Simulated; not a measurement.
System: Tl, space group P6/mmm (No. 191).

The given structure:
```yaml
crystal:
  lattice:
    - [5.88514, 0.00000, 0.00000]
    - [-2.94257, 5.09668, 0.00000]
    - [0.00000, 0.00000, 3.59224]
  atoms:
    - { symbol: Tl, position: [0.00000, 0.00000, 0.00000] }
    - { symbol: Tl, position: [0.33333, 0.66667, 0.50000] }
    - { symbol: Tl, position: [0.66667, 0.33333, 0.50000] }
```

How it was computed, with an electronic-structure code: plane-wave DFT, scalar-relativistic PAW made under PBE with cores redone for the functional, no dispersion; the given relaxed cell is scaled uniformly, energy at zero smearing counts from the unscaled cell, pressure at the given Fermi-Dirac smearing is positive in compression. Level: BLYP, no spin polarisation.

- wave cutoff: 420 eV
- smearing width: 0.1 eV
- k mesh: 7×7×10

V(given) is 35.92 Å³/atom.

What does the calculation give for the energy change per atom and pressure against V/V(given)? The V/V(given) takes the values 0.88, 0.92, 0.96, 1.00, 1.04, 1.08, 1.12.

A third-order Birch–Murnaghan fit gives V0 = 35.83 Å³/atom, B0 = 17.2 GPa and B′ = 5.3. The energy change per atom is 34.73 meV at V/V(given) 0.88 and 22.82 meV at 1.12; the lowest computed point is at V/V(given) 1.00 (0.00 meV). The pressure falls from 3.10 GPa at V/V(given) 0.88 to −1.42 GPa at 1.12, and changes sign near 1.00.

```
V/V(given)  energy change per atom (meV)  pressure (GPa)
      0.88                         34.73            3.10
      0.92                         13.74            1.81
      0.96                          2.93            0.80
      1.00                          0.00            0.02
      1.04                          3.19           -0.58
      1.08                         11.15           -1.05
      1.12                         22.82           -1.42
```

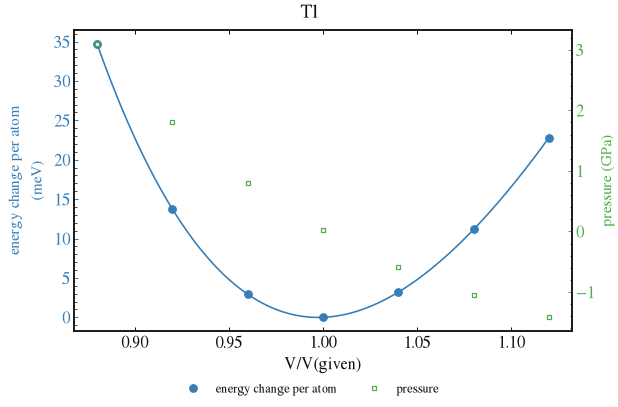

Run times: 7 timed runs behind this (BLYP equation of state; inputs of 3 atoms) took 2.8 to 4.3 s of wall time each (median 3.3 s), on 2 threads of Arm Neoverse V1. The hosts were shared, and the program was a development build.
